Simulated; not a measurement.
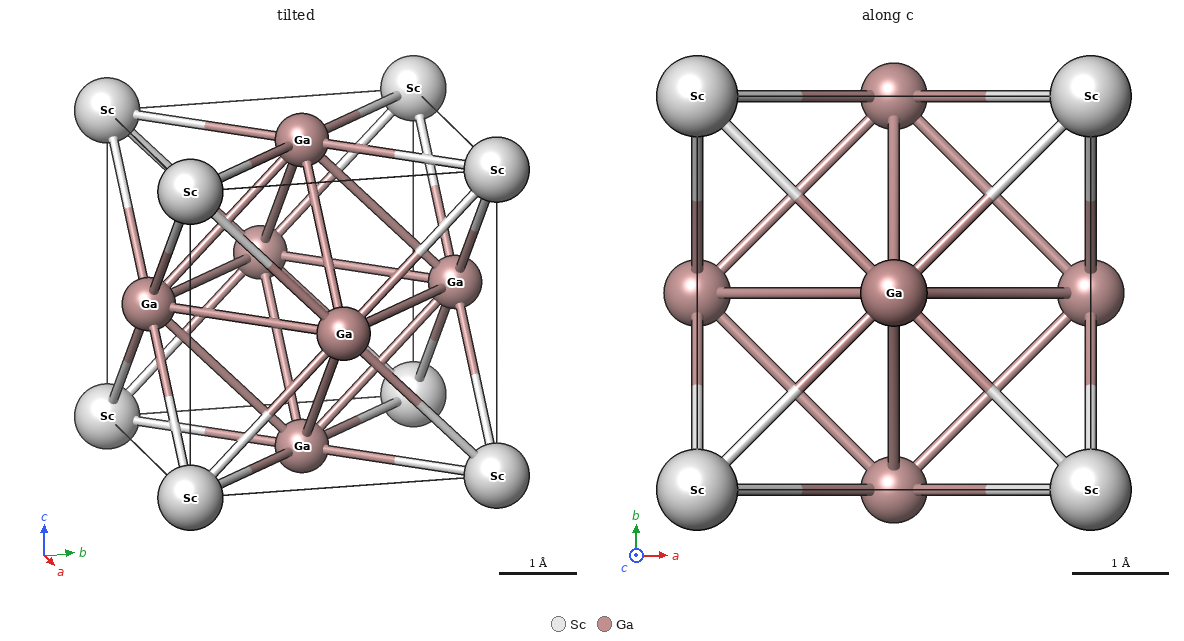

Crystal structure, ball-and-stick style, seen slightly off an axis and along the c axis. One conventional unit cell is framed, with atoms on its boundary repeated.

ScGa3, Cu₃Au (L1₂) type, space group Pm-3m (No. 221), a = 4.124 Å, b = 4.124 Å, c = 4.124 Å, α = 90.00°, β = 90.00°, γ = 90.00°. It goes back to a structure type known for this compound. The cell was then set to another volume. The program was used for an electronic-structure calculation on it.

This one geometry was computed with an electronic-structure code (DFT, plane waves, PAW) at five levels of theory: PBE, PBE with spin-orbit coupling, r2SCAN, PBEsol and LDA.

Which level gives the highest pressure at this volume, and what does that say about its equilibrium volume?

Answer. Highest: PBE (0.0 GPa) and PBE with spin-orbit coupling (0.0 GPa), which points to the largest equilibrium volume. Lowest, with the smallest volume: LDA (-6.8 GPa). Levels within 0.5 GPa of each other can't be told apart.

How does the band gap change with the level of theory?

Answer. All levels give a metal.

Collect the results in a table.

Answer.
| level | cutoff (eV) | k-mesh of the run's cell | gap (eV) | pressure (GPa) |
| --- | --- | --- | --- | --- |
| PBE | 420 | 8×8×8 | metal | 0.0 |
| PBE with spin-orbit coupling | 420 | 8×8×8 | metal | 0.0 |
| r2SCAN | 500 | 8×8×8 | metal | -2.5 |
| PBEsol | 420 | 8×8×8 | metal | -3.9 |
| LDA | 420 | 8×8×8 | metal | -6.8 |

Gaps are taken on the k-mesh, the band path or extra points of each run.

Wall time of the runs with 4 atoms in the input: PBE single point, 2.2 s; LDA single point, 2.7 s; PBEsol single point, 2.8 s; r2SCAN single point, 6.8 s; PBE single point with spin-orbit coupling, 24 s. They ran on 2 threads of Arm Neoverse V1. The times give a sense of scale, and aren't a controlled comparison. The hosts were shared, so the times are rough. The program was a development build.
